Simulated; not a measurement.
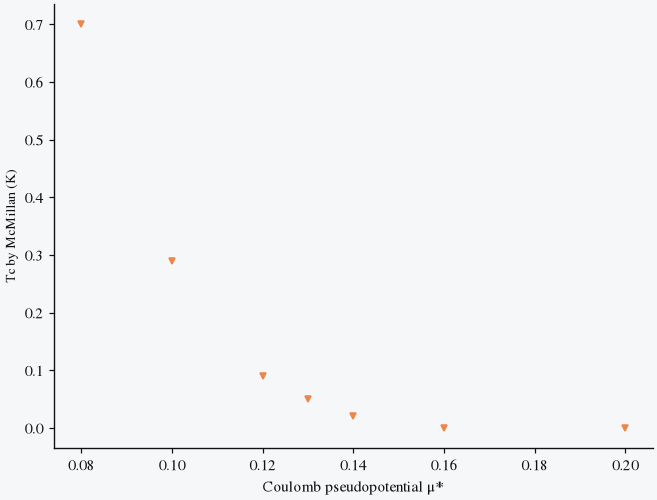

The plot gives the computed Tc by McMillan against Coulomb pseudopotential μ* for ScB₂, space group P6/mmm (No. 191) (cell built by us, not taken from a database).

Cell as given: a = 3.144 Å, b = 3.144 Å, c = 3.520 Å, α = 90.00°, β = 90.00°, γ = 120.00°; 3 atoms.

How it was computed, with an electronic-structure code: plane-wave density functional theory, PAW datasets, Methfessel-Paxton smearing 0.2 eV: electron-phonon coupling from a displaced supercell and closed forms of the transition temperature against the Coulomb pseudopotential; spin fluctuations left out. Level: PBE, no spin polarisation.

PAW set soft_2; wave cutoff 420 eV; k mesh 12×12×10; supercell (2, 2, 2); fine mesh 24×24×20.

Q: Read off the course of the Tc by McMillan.

A: It falls from 0.70 K at Coulomb pseudopotential μ* 0.08 to 0.00 K at 0.20.

Q: What does the calculation give for the electron-phonon coupling λ?

A: 0.299.

Note: not converged in the fine mesh; small supercell, couplings not converged in it.

The computed values:

| Coulomb pseudopotential μ* | Tc by McMillan (K) |
| --- | --- |
| 0.08 | 0.70 |
| 0.10 | 0.29 |
| 0.12 | 0.09 |
| 0.13 | 0.05 |
| 0.14 | 0.02 |
| 0.16 | 0.00 |
| 0.20 | 0.00 |

The PBE phonon run behind this took 87 s (wall time) on 8 threads of Arm Neoverse V1, with a peak memory of 2.3 GiB. Launch command: `dft run input.yaml --threads 8 --pin off --max-ram 15360MiB --backend cpu --events-out ev --progress --plain --runs-dir out`. The host was shared, so the time is rough. The program was a development build.
